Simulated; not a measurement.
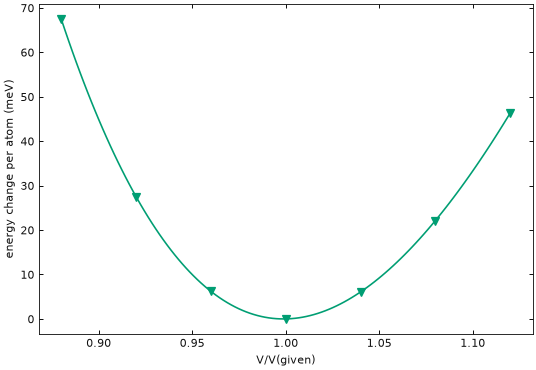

The plot gives the computed energy change per atom against V/V(given).

Method: plane-wave DFT, scalar-relativistic PAW made under PBE with cores redone for the functional, no dispersion; the given relaxed cell is scaled uniformly, energy at zero smearing counts from the unscaled cell, pressure at the given Fermi-Dirac smearing is positive in compression. Level: PBE, no spin polarisation.

Question: For which of these solids was it computed?
A. Sr, P6_3/mmc (No. 194), 55.3 Å³/atom
B. Sb, Pm-3m (No. 221), 30.0 Å³/atom
C. Se, Fd-3m (No. 227), 31.8 Å³/atom

Answer: C, Se: energy change per atom from 0.00 meV to 67.45 meV, V0 31.73 Å³/atom, B0 38.7 GPa. The others give: Sr, energy change per atom from 0.00 meV to 33.34 meV, V0 55.25 Å³/atom, B0 11.5 GPa; Sb, energy change per atom from 0 meV to 102 meV, V0 30.26 Å³/atom, B0 52.7 GPa.

Timing: 21 timed runs behind this (PBE equation of state) took 1.4 to 9.5 s of wall time each (median 4.3 s), on one thread of Intel Xeon Platinum 8259CL (Skylake/Cascade Lake). The hosts were shared with other jobs. The program was a development build.
